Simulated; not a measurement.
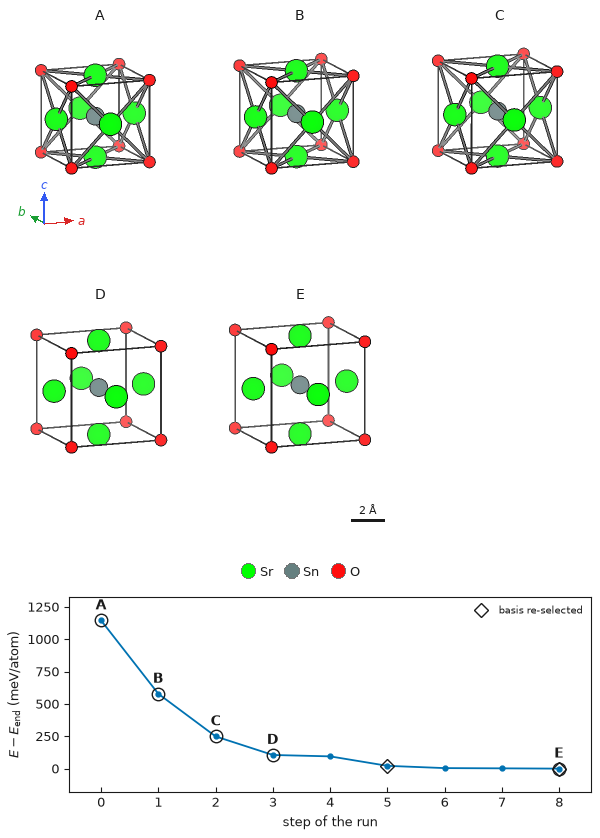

Frames of a relaxation of a crystal of Sr$_{3}$SnO (a generated structure, set up in Pm-3m) (coarse preliminary run), marked on the history of the run. A ball-and-stick model of the cell of the calculation, seen slightly off an axis.

All numbers below come from DFT PBE, scalar-relativistic, plane waves, PAW.

The input:
```yaml
crystal:
  lattice:
    - [5.18703291, 0.0, 0.0]
    - [0.0, 5.18703291, 0.0]
    - [0.0, 0.0, 5.18703291]
  atoms:
    - { symbol: Sr, position: [0.5, 0.0, 0.5] }
    - { symbol: Sr, position: [0.0, 0.5, 0.5] }
    - { symbol: Sr, position: [0.5, 0.5, 0.0] }
    - { symbol: Sn, position: [0.5, 0.5, 0.5] }
    - { symbol: O, position: [0.0, 0.0, 0.0] }
basis:
  ecutwfc: 420
kpoints:
  mp_grid: { grid: [4, 4, 4] }
hamiltonian:
  xc: pbe
scf:
  occupations: { method: gaussian, width: 0.1 }
  lower_state_search: "off"
output:
  forces: true
  stress: true
  eigenvalues: true
relax:
  adjacent_minimum: "off"
  f_tol: 0.04
  max_steps: 70
  cell: { stress_tol: 0.4 }
```

Command:
```bash
dft run input.yaml --threads 1 --pin off --max-ram 2560MiB --backend cpu --events-out ev --progress --plain --runs-dir out
```

Question: Describe the path.

Answer: Over 6 accepted moves (8 points after the start) the energy falls by 1145 meV per atom. All forces vanish by symmetry, so only the cell relaxes. The pressure goes from 27.90 to 0.01 GPa. At 2 points the geometry stayed and the basis and grid were re-selected for the new cell (energy shift of 73.1 meV per atom at most each time). The atoms keep their places relative to the cell (all moves are under 0.005 Å). The volume changes by +72.0 %, with a = b = c 5.187 → 6.215 Å (+19.8 %). Near-neighbour distances that change, for instance: Sr1–O5 3.668 → 4.395 Å, Sr1–Sn4 2.594 → 3.107 Å. The space group stays Pm-3m (No. 221). The run took 84 s on 1 thread of Intel(R) Xeon(R) Processor @ 2.50GHz (Skylake/Cascade Lake), on a shared host, peak memory 0.48 GiB. Energy changes below include the shifts from bases selected anew. From step 0 to 1: volume +15.3 %, energy −567 meV per atom. From step 1 to 2: volume +14.6 %, energy −329 meV per atom. From step 2 to 3: volume +14.3 %, energy −144 meV per atom. From step 3 to 8: volume +13.8 %, energy −105 meV per atom.

Limits of the set-up: without a dispersion correction the spacing of layers or molecules that only dispersion holds together is unreliable.
